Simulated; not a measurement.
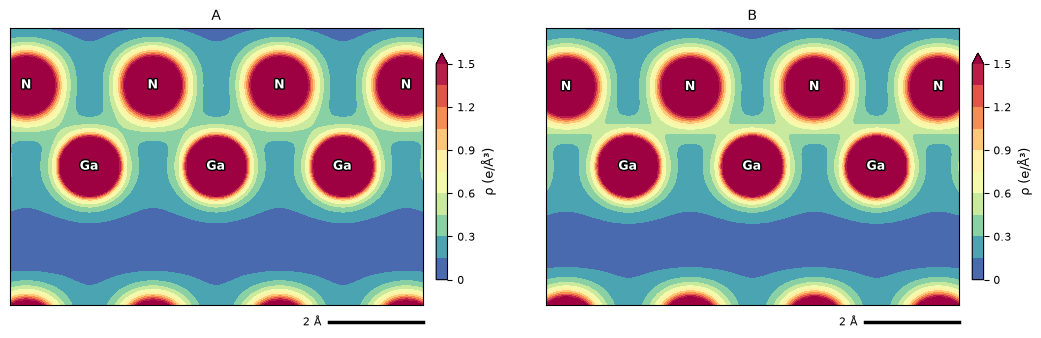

GaN. The valence pseudo-density of two cells that differ in size, on the (110) plane of each (indices in the axes of the calculation cell), at one length scale and on one colour scale: A has 10.5 Å³ an atom and B 9.9.

All numbers below come from Kohn-Sham DFT of a periodic cell, PBE, built-in PAW.

The larger cell:

```
CELL_PARAMETERS angstrom
3.00038 0.00000 0.00000
-1.50019 2.59841 0.00000
0.00000 0.00000 2.70114
ATOMIC_POSITIONS crystal
Ga 0.66667 0.33333 0.50000
N 0.00000 0.00000 0.00000
```

The smaller cell: a = 2.940 Å, b = 2.940 Å, c = 2.647 Å, α = 90.00°, β = 90.00°, γ = 120.00°.

> What does the compression do to the bonding and the properties?

From the larger cell to the smaller, the shortest Ga–N contact goes from 2.20 to 2.15 Å, and the density at its midpoint from 0.45 to 0.49 e/Å³; the pressure goes from −3.3 to 8 GPa.

Of two timed runs behind this (PBE single point; inputs of 2 atoms), the shorter needed 1.8 s of wall time and the longer 2 s, on one thread of Intel Xeon at 2.3 GHz. The hosts were shared with other jobs. The program was a development build.
